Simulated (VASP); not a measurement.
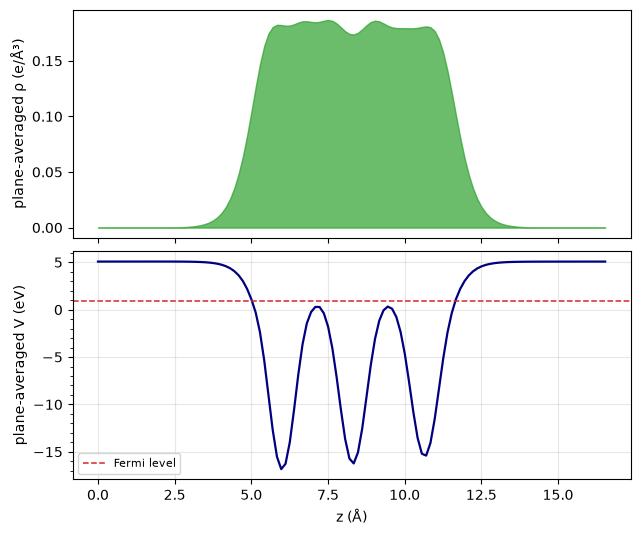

Figure. Al (slab). Plane average of the electrostatic potential (local pseudopotential plus Hartree) felt by an electron and of the valence pseudo-density across the slab.

Not relaxed (largest force 1.5 eV/Å).

The calculation used Kohn-Sham DFT of a periodic cell, r2SCAN with D3(BJ), VASP PAW PBE potentials, recommended (VASP 6.6.1).

The density is the valence pseudo-density of a PAW calculation; it isn't the true density close to the nuclei.

Question: How far above the Fermi level of the calculation is the vacuum level?

Answer: 4.2 eV.

Question: How thick is the slab, and how wide the vacuum?

Answer: The outermost nuclei are 4.9 Å apart, in 3 atomic planes; the rest of the cell's height, 11.8 Å, is vacuum.

The r2SCAN+D3(BJ) single point behind this (27 atoms in its input) took 44 min on one MPI rank of Intel Xeon Platinum 8259CL (Skylake/Cascade Lake). Launch command: `mpirun -np 1 vasp_std > vasp.out`. The host was shared with other jobs.
